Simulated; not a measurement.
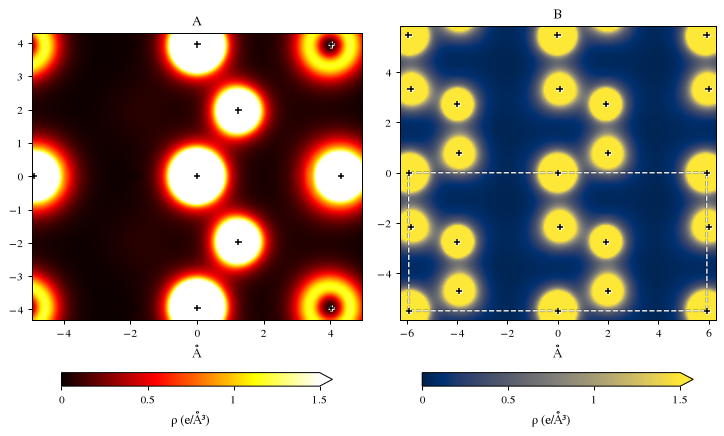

The valence pseudo-density of 2 systems, each on a plane through atoms (crosses mark nuclei in the plane).

Computed with DFT PBEsol, scalar-relativistic, plane waves, PAW.

System 1: In$_{5}$Ga$_{3}$N$_{8}$, the (010) plane of the conventional cell. Space group Cm; a generated structure, not necessarily the stable one.

```
CELL_PARAMETERS angstrom
-10.26488 -5.92643 0.00870
-3.39685 5.88351 0.00000
0.00354 0.00204 -5.48989
ATOMIC_POSITIONS crystal
In 0.92125 0.74870 0.00199
In 0.42125 0.24870 0.00199
In 0.92125 0.25130 0.00199
In 0.42125 0.75130 0.00199
In 0.66307 0.00000 0.00215
In 0.16307 0.50000 0.00215
Ga 0.66422 0.50000 0.00424
Ga 0.16422 0.00000 0.00424
In 0.82833 0.50000 0.50243
In 0.32833 0.00000 0.50243
In 0.83243 0.00000 0.50275
In 0.33243 0.50000 0.50275
Ga 0.58386 0.74556 0.50152
Ga 0.08386 0.24556 0.50152
Ga 0.58386 0.25444 0.50152
Ga 0.08386 0.75444 0.50152
N 0.92801 0.74789 0.61104
N 0.42801 0.24789 0.61104
N 0.92801 0.25211 0.61104
N 0.42801 0.75211 0.61104
N 0.65541 0.00000 0.60623
N 0.15541 0.50000 0.60623
N 0.65553 0.50000 0.64058
N 0.15553 0.00000 0.64058
N 0.82179 0.50000 0.10948
N 0.32179 0.00000 0.10948
N 0.83246 0.00000 0.11484
N 0.33246 0.50000 0.11484
N 0.59027 0.73305 0.14411
N 0.09027 0.23305 0.14411
N 0.59027 0.26695 0.14411
N 0.09027 0.76695 0.14411
```

System 2: Bi$_{4}$I$_{3}$BrO$_{4}$, the (110) plane of the conventional cell. Space group P4mm; a generated structure, not necessarily the stable one.

```xyz
12
Lattice="3.9546 -3.9546 0.0000 3.9546 3.9546 0.0000 0.0000 0.0000 9.2185" Properties=species:S:1:pos:R:3 pbc="T T T"
Bi    1.9773   -1.9773    1.2572
Bi    1.9773    1.9773    1.2572
Bi    0.0000    0.0000    7.9991
Bi    3.9546    0.0000    8.0127
I     1.9773   -1.9773    6.1767
I     1.9773    1.9773    6.1767
I     0.0000    0.0000    3.0985
Br    3.9546    0.0000    2.7990
O     5.9354    0.0000    0.0242
O     1.9738    0.0000    0.0242
O     3.9546   -1.9808    0.0242
O     3.9546    1.9808    0.0242
```

Match each panel to its system.

Answer. Panel A is system 2, Bi$_{4}$I$_{3}$BrO$_{4}$: the plane holds Bi, I, Br and O. Bi–O (2.33 Å): ρ is about 0.47 e/Å³ halfway. Panel B is system 1, In$_{5}$Ga$_{3}$N$_{8}$: the plane holds In, Ga and N. Ga–N (1.94 Å): the density is about 0.74 e/Å³ at the midpoint.

Run times: of two timed runs behind this (inputs of 12 to 16 atoms), the shorter needed 74 s of wall time and the longer 3.4 min, on 4 threads of AMD EPYC (Zen 3) or Intel Xeon at 2.5 GHz (Skylake/Cascade Lake). Launch command: `dft run input.yaml --threads 4 --pin off --max-ram 10240MiB --backend cpu --events-out ev --progress --plain --runs-dir out`. The hosts were shared with other jobs. The program was a development build.
